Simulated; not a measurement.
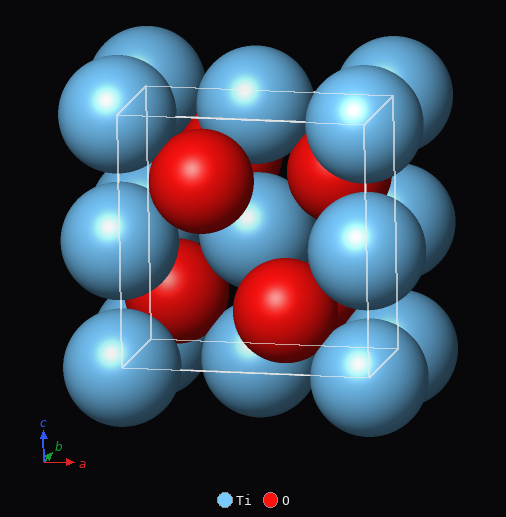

Space-filling drawing of the structure, looking from a general direction. Lines trace the edges of the conventional unit cell.

TiO, space group C2/m (No. 12), a = 5.32 Å, b = 3.11 Å, c = 5.45 Å, α = 90.00°, β = 91.13°, γ = 90.00°.

Computational set-up: unnamed code, DFT PBE+U, scalar-relativistic, plane waves, PAW, a kinetic-energy cutoff of 420 eV, k-points about 0.24 Å⁻¹ apart, Gaussian smearing of 0.05 eV, U_eff = 3.00 eV on Ti d, collinear spins. The state is antiferromagnetic, in a cell of 8 atoms.

Is the electronic structure metallic or gapped?

A semiconductor at this level, with a gap of 0.33 eV on the k-mesh (the true edges may lie between mesh points, so the gap can be somewhat smaller).

State the hydrostatic pressure.

The computed pressure is 4.0 GPa (compressed: it would expand). The stress isn't hydrostatic: its largest component is 6.2 GPa in size.

The model was built from a structure type filled with these elements by a generator (whether the compound takes this form wasn't checked). Earlier steps of the study, as a rule a relaxation of our own, may have changed the cell and positions, so they can lie some per cent off the listed ones. It was the input of a calculation with the program.

At this level of theory the run's own cell isn't at rest (compressed, at 4 GPa and forces up to 0.7 eV/Å), so its distances can differ from those at equilibrium, the more so the softer the solid, and its magnetic state may change on relaxation.

Timing: the PBE+U single point behind this (8 atoms in its input) took 77 s (wall time) on 2 threads of Arm Neoverse V2, with a peak memory of 1.3 GiB. The command was `dft run input.yaml --threads 2 --pin off --max-ram 2662MiB --backend cpu --events-out ev --progress --plain --runs-dir out`. The host was shared, so the time is rough. The program was a development build.
